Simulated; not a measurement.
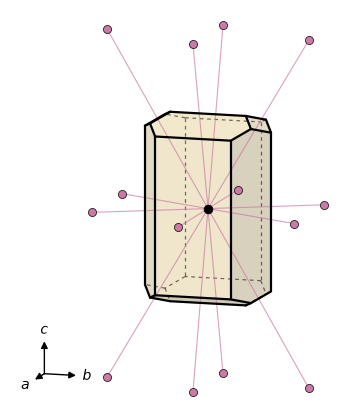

The Wigner–Seitz cell of the crystal's lattice, with lines to the lattice points that define its faces. Crystal: W, coordinates from a relaxation with DFT, revPBE, plane waves (420 eV) with PAW, scalar-relativistic; the starting structure was generated, so it need not be a known form of this composition. The drawing is computed from the coordinates (standard cell, symmetry found to 0.002 Å).

a = 2.703 Å, b = 5.407 Å, c = 9.100 Å, α = 90.00°, β = 90.00°, γ = 90.00°; space group Fddd, No. 70, origin choice 1.

Which of Fedorov's five parallelohedra is it?

Answer. A truncated octahedron: 14 faces (6 with 4 edges, 8 with 6 edges), 36 edges, 24 vertices. Its volume is that of the primitive cell, 33.3 Å³.

Which lattice vectors do the faces bisect?

Answer.
| example | length (Å) | faces | edges of each | area (Å²) |
| --- | --- | --- | --- | --- |
| a | 2.70 | 2 | 4 | 8.4 |
| 1/2 a + 1/2 b | 3.02 | 4 | 6 | 6.6 |
| 1/2 a + 1/2 c | 4.75 | 4 | 6 | 3.3 |
| 1/2 b + 1/2 c | 5.29 | 4 | 4 | 0.5 |

Time and hardware: the revPBE relaxation behind this (2 atoms in its input) took 2.5 min of wall time on 2 threads (processor not recorded). The program was a development build.
